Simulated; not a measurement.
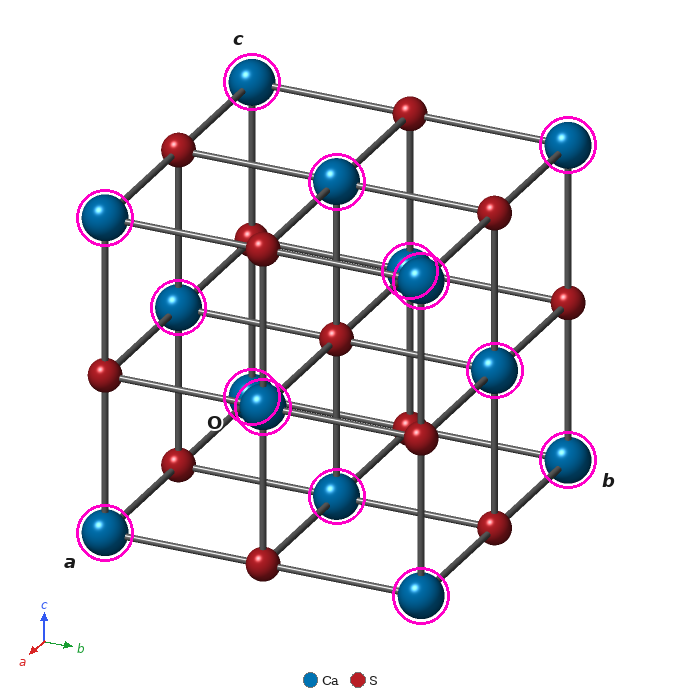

One unit cell; the ringed atoms, with their copies on corners, edges and faces, form one crystallographic orbit. Crystal: CaS, the geometry relaxed (final pressure about -5.5 GPa) with the program, DFT, PAW plane waves, r2scan; the starting structure was generated, so it need not be a known form of this composition. Geometry calculated from the standardised cell; symmetry tolerance 0.002 Å.

a = 5.914 Å, b = 5.914 Å, c = 5.914 Å, α = 90.00°, β = 90.00°, γ = 90.00°; space group Fm-3m (No. 225).

### Which Wyckoff position do the ringed atoms fill?

Ca on 4a, site symmetry m-3m: 192 operations a cell over 48 that keep the site give 4 atoms, with 0 free parameters.

### List their coordinates.

(0, 0, 0); (0, 1/2, 1/2); (1/2, 0, 1/2); (1/2, 1/2, 0).

The run behind this (2 atoms in its input) took 12 s on 2 threads of Arm Neoverse N1, with a peak memory of 0.48 GiB. The host was shared with other jobs. The program was a development build.
